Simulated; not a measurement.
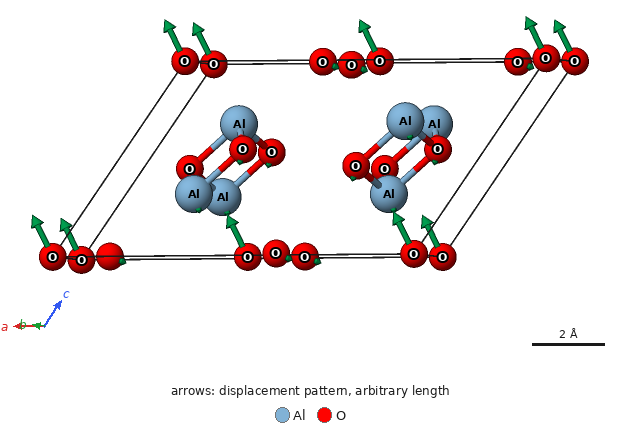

One vibrational mode of solid Al2O5 (a generated structure) at the zone centre. The green arrows are the displacements of the atoms (eigenvector over the root of the mass), of arbitrary overall length and sign. A ball-and-stick model of the conventional cell (2 times the calculation's cell), seen from a free direction. Lengths and directions refer to the drawn axes.

Theory: DFT PBE, scalar-relativistic, plane waves, PAW. Settings: plane-wave cutoff 420 eV; k-point mesh 10 × 10 × 6; occupations fixed; no spin polarisation.

Frequencies are those without the non-analytic (LO–TO) term.

Question: Give the symmetry, activity and frequency of this mode.

Answer: This is the B_u mode at 376 cm⁻¹, optical level 9 of 18, counted from below (1 lower level is imaginary, so the structure is unstable), infrared-active by symmetry. The kinetic energy is shared as O 94 %, Al 6 %. Its infrared intensity is 1.1 (D/Å)²/amu.

Limits of the set-up: without a dispersion correction the spacing of layers or molecules that only dispersion holds together is unreliable.

Run time: the PBE phonon run behind this needed 17 min (wall time) on 4 threads of Intel Xeon at 2.5 GHz (Skylake/Cascade Lake), with a peak memory of 3.5 GiB. The command was `dft run input.yaml --threads 4 --pin off --max-ram 12288MiB --backend cpu --events-out ev --progress --plain --runs-dir out`. The host was shared, so the time is rough. The program was a development build.
